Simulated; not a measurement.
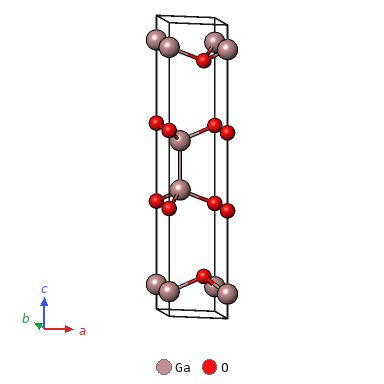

System: GaO, space group P-6m2 (No. 187) (cell built by us, not taken from a database). The picture shows the conventional cell.

Input of the run:
```
crystal:
  lattice:
    - [3.101200069, 0.0, 0.0]
    - [-1.5506000345, 2.685718042, 0.0]
    - [0.0, 0.0, 14.9524352821]
  atoms:
    - { symbol: Ga, position: [0.3333333333, 0.6666666667, 0.4162233152] }
    - { symbol: Ga, position: [0.3333333333, 0.6666666667, 0.5837766848] }
    - { symbol: Ga, position: [0.0, 0.0, 0.0837770806] }
    - { symbol: Ga, position: [0.0, 0.0, 0.9162229194] }
    - { symbol: O, position: [0.6666666667, 0.3333333333, 0.1327048835] }
    - { symbol: O, position: [0.6666666667, 0.3333333333, 0.8672951165] }
    - { symbol: O, position: [0.0, 0.0, 0.3672766318] }
    - { symbol: O, position: [0.0, 0.0, 0.6327233682] }
basis:
  ecutwfc: 420
kpoints:
  mp_grid: { grid: [12, 12, 2] }
hamiltonian:
  xc: pbe
scf:
  occupations: { method: fixed }
output:
  eigenvalues: true
phonons:
  method: dfpt
  dielectric: true
  rigid_motions: translations
  eigenvectors: true
```

Run as:
```bash
dft run input.yaml --threads 2 --pin off --max-ram 6144MiB --backend cpu --events-out ev --progress --plain --runs-dir out
```

Computed with an electronic-structure code: optical phonons of an insulator on the approach to the zone centre along x, y and z with the field of polar modes, imaginary frequencies are negative; plane waves with PAW datasets. Level: PBE, no spin polarisation.

- wave cutoff: 420 eV
- k mesh: 12×12×2
- occupations: fixed
- volume relative to the relaxed cell: 1.02

Describe the result: the polar optical modes, transverse and longitudinal, for each direction of approach to the zone centre.

Along x the polar lines lie at 420.4, 451.3, 590.1 cm⁻¹; along y the polar lines lie at 420.4, 451.3, 590.1 cm⁻¹; along z the polar lines lie at 451.3, 474.1 cm⁻¹ (lines above 2 % of the strongest).

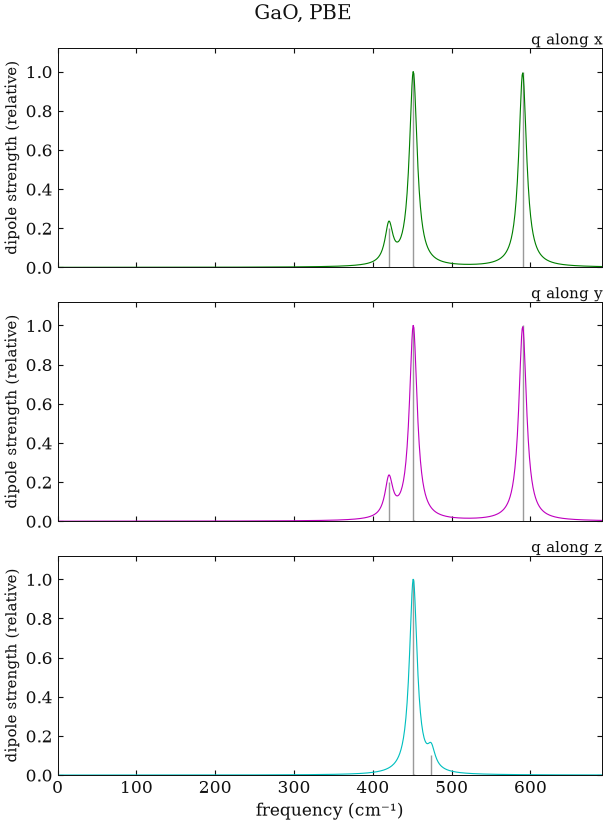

Lines are broadened by Lorentzians of 12 cm⁻¹ full width; each panel is scaled to its strongest line.

Limits of the calculation: response not fully shown to be converged on the k mesh; weakly bound, no dispersion correction.

Run time: the PBE phonon run behind this took 4.1 min on 2 threads of Intel Xeon 6975P-C (Granite Rapids), with a peak memory of 2.2 GiB. The host was shared, and the program was a development build.
